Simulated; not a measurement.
System: rocksalt MgSe, space group Fm-3m, 2 atoms in the primitive cell, relaxed with r2SCAN.

Space group Fm-3m (No. 225). a = 5.473 Å, b = 5.473 Å, c = 5.473 Å, α = 90.00°, β = 90.00°, γ = 90.00°
| atom | site | symmetry | x | y | z |
| --- | --- | --- | --- | --- | --- |
| Mg | 4a | m-3m | 0.0000 | 0.0000 | 0.0000 |
| Se | 4b | m-3m | 0.5000 | 0.0000 | 0.0000 |

Method: PBE, built-in PAW set, no spin polarisation, no spin-orbit coupling, 8×8×8 k mesh, 420 eV cutoff.

What will the band structure look like? The path is Γ–X–U|K–Γ–L–W–X.

The bands leave a gap. The gap along this path is 1.80 eV and indirect, from the valence-band top at Γ to the conduction-band bottom at X; the smallest direct gap is 2.53 eV, at Γ. Three bands meet at the valence-band top at Γ: it is triply degenerate (spin aside). The top valence band spans 2.5 eV and the lowest conduction band 3.5 eV. The direct gaps are 2.53 eV at Γ, 4.39 eV at L and 3.56 eV at X.

Spin-orbit coupling is left out, which matters for Se. LDA, GGA and most meta-GGA functionals understate gaps.

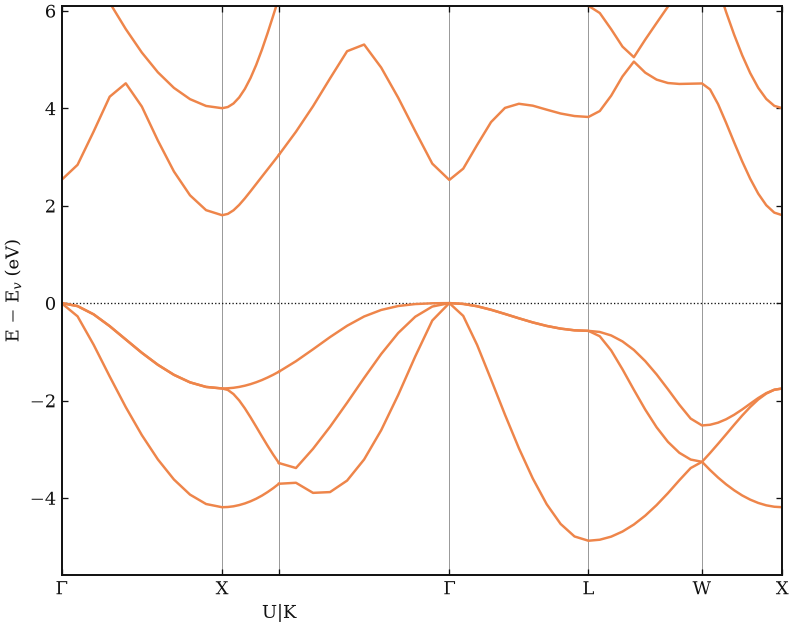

Band structure. Energies are counted from the top of the valence band.

Run time: the PBE band structure behind this (2 atoms in its input) took 1.5 s of wall time on 2 threads of Arm Neoverse V1, with a peak memory of 0.31 GiB. Launch command: `dft run input.yaml --threads 2 --pin off --max-ram 2211MiB --backend cpu --events-out ev --progress --plain --runs-dir out`. The host was shared, and the program was a development build.
